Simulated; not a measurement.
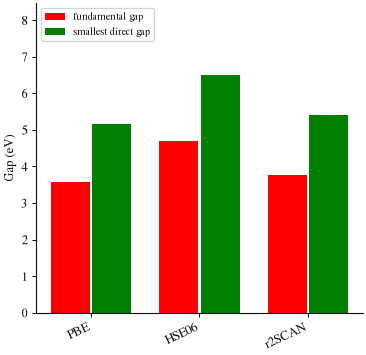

Gaps of C, space group I4_1/amd (No. 141), 2 atoms in the cell, diamond type, uniaxial (z) strain +4.0%, at several levels of theory on one cell (plane waves and PAW; edges over the mesh and the special points).

Question: How does the gap depend on the level, and does its kind change?

Answer: In rising order: PBE 3.57 eV, r2SCAN 3.75 eV and HSE06 4.69 eV. It is indirect at every level.

Timing: 3 timed runs behind this (inputs of 2 atoms) took 0.74 to 65 s of wall time each, on 2 threads of AMD EPYC 7R13 (Zen 3), plus one NVIDIA H100 GPU for one of the runs. The hosts were shared, and the program was a development build.
